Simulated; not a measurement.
System: MgO, space group P6_3/mmc (No. 194) (cell built by us, not taken from a database).

The given structure:
```yaml
crystal:
  lattice:
    - [2.92900, 0.00000, 0.00000]
    - [-1.46450, 2.53659, 0.00000]
    - [0.00000, 0.00000, 5.11287]
  atoms:
    - { symbol: Mg, position: [0.00000, 0.00000, 0.00000] }
    - { symbol: Mg, position: [0.00000, 0.00000, 0.50000] }
    - { symbol: O, position: [0.33333, 0.66667, 0.25000] }
    - { symbol: O, position: [0.66667, 0.33333, 0.75000] }
```

How it was computed, with an electronic-structure code: Born effective charges by linear response at the zone centre, in units of the proton charge, Cartesian axes of the given cell; DFT, PBEsol, plane waves, PAW. Level: PBEsol, no spin polarisation.

```tsv
setting	value
periodic directions	3
potentials	PAW
wave cutoff	420 eV
k mesh	9×9×4
```

Describe the result: the mean Born effective charge of each atom. The cases: Mg 1; Mg 2; O 1; O 2.

All are equal in size, 1.98 e, and the charges add up to 0.00 e. The diagonal components of each atom differ by at most 0.03 e.

| atom | mean Born effective charge (e) | Born charge xx (e) | Born charge zz (e) |
| --- | --- | --- | --- |
| Mg 1 | 1.98 | 1.969 | 2.003 |
| Mg 2 | 1.98 | 1.969 | 2.003 |
| O 1 | −1.98 | −1.969 | −2.003 |
| O 2 | −1.98 | −1.969 | −2.003 |

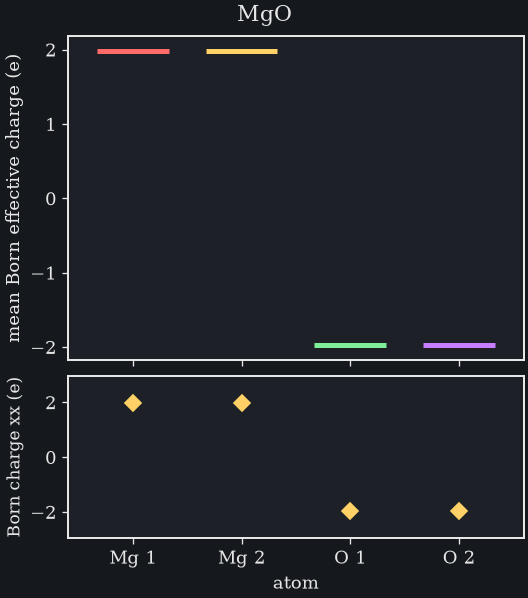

Timing: the PBEsol phonon run behind this took 33 s of wall time on 2 threads of Intel Xeon Platinum 8488C (Sapphire Rapids). Launch command: `dft run input.yaml --threads 2 --pin off --max-ram 2211MiB --backend cpu --events-out ev --progress --plain --runs-dir out`. The host was shared with other jobs. The program was a development build.
